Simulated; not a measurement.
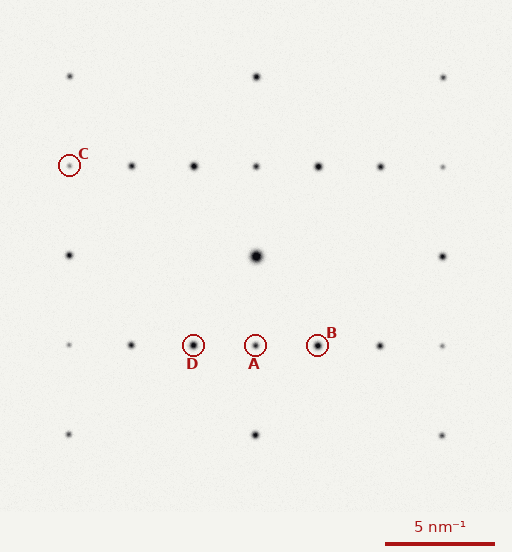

The pattern is a kinematic simulation for 200 kV electrons (no multiple scattering; isotropic B = 1 Å²). The zone axis points towards the electron source and the pattern is seen from the source side.

Crystal: Ni, space group P6/mmm (No. 191), a = 4.032 Å, c = 2.427 Å (hexagonal axes). Structure: coordinates from a relaxation with DFT, RPBE, plane waves (420 eV) with PAW, scalar-relativistic; the starting structure was generated, so it need not be a known form of this composition.

```
Ni
1.0
     4.03207    0.00000    0.00000
    -2.01604    3.49188    0.00000
     0.00000    0.00000    2.42700
Ni
3
Direct
  0.00000 0.00000 0.00000
  0.33333 0.66667 0.50000
  0.66667 0.33333 0.50000
```

Spot A is indexed 0 0 -1 and spot B 0 1 -1.

### What are the indices of the remaining marked spots?

C = 2A − 3B = 0 -3 1 (d = 1.050 Å). D = 2A − B = 0 -1 -1 (d = 1.993 Å).

### Which zone axis is this?

The cross product of A and B is parallel to [100]; every spot obeys hu + kv + lw = 0.

### What are the spacings of A and B and the angle between them?

d(A) = 2.427 Å, d(B) = 1.993 Å, and the angle is 34.8°.

The RPBE relaxation behind this (3 atoms in its input) took 13 s of wall time on 2 threads (processor not recorded). The program was a development build.
